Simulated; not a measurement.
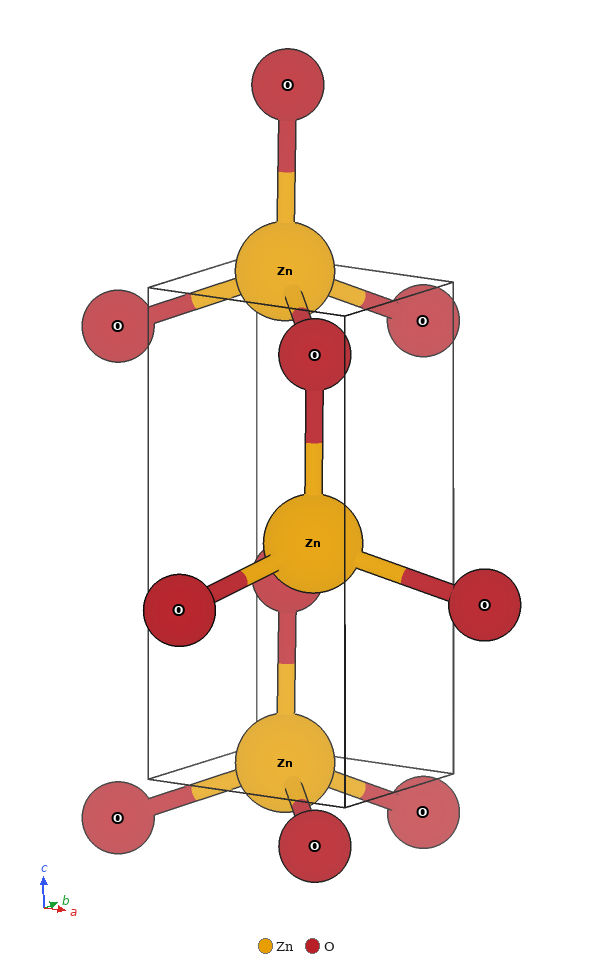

Structure drawing (ball-and-stick), viewed slightly off an axis. The edges of the unit cell are marked. A few atoms beyond the faces are included. Cell: a = 3.30 Å, b = 3.30 Å, c = 5.28 Å, α = 90.03°, β = 90.09°, γ = 120.00°.

About the cell: it is a known structure type with the cell strained and the atoms shaken on purpose, and it is unrelaxed. It was the input of a calculation with the program.

Q: Notes on the structure:

A: The stoichiometry is ZnO. No point symmetry survives, so the space group is P1. It is a distorted form of a primitive hexagonal structure, space group P6_3mc (No. 186) within 0.25 Å: wurtzite. In the cell are 2 Zn, 2 O, which makes 2 formula units. The Zn atoms are each bonded to four O in a tetrahedral arrangement at about 2.0 Å. O is coordinated by four Zn in a tetrahedral arrangement at about 2.0 Å. The bonds build a three-dimensional framework.

All computed values are from DFT, PAW plane waves, r2SCAN. Settings: E_cut = 500 eV, a 6×6×4 grid in reciprocal space, Methfessel-Paxton smearing of 0.15 eV, no spin polarisation.

Q: Does it come out as a metal, or with a gap?

A: A semiconductor at this level, with a gap of 1.55 eV on the k-mesh.

Q: Predict the Bader charges.

A: Zn +1.28 e; O -1.28 e.

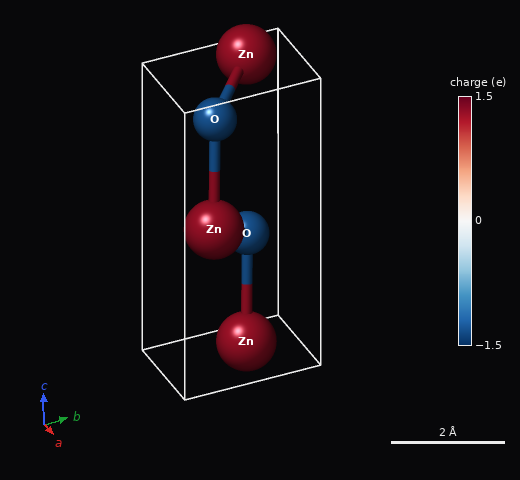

The atoms coloured by those charges. The run's cell of 4 atoms is drawn, so axes and origin can differ from the first picture.

Q: Does the calculation find this structure at rest?

A: No. The largest force is 0.51 eV/Å, on Zn. The pressure is -7.1 GPa, so the cell would contract.

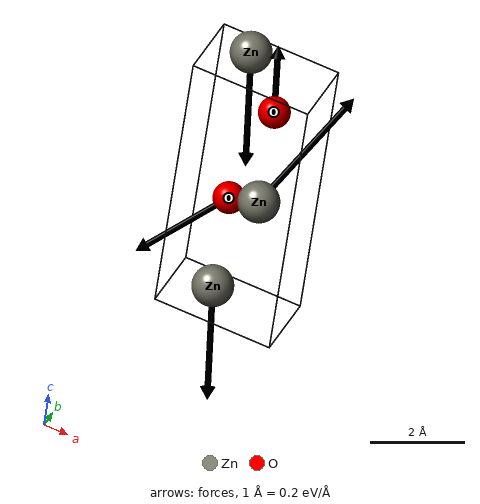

The forces as arrows. The run's cell of 4 atoms is drawn, so axes and origin can differ from the first picture.

The run behind this (4 atoms in its input) took 58 s of wall time on 2 threads (processor not recorded). The program was a development build.
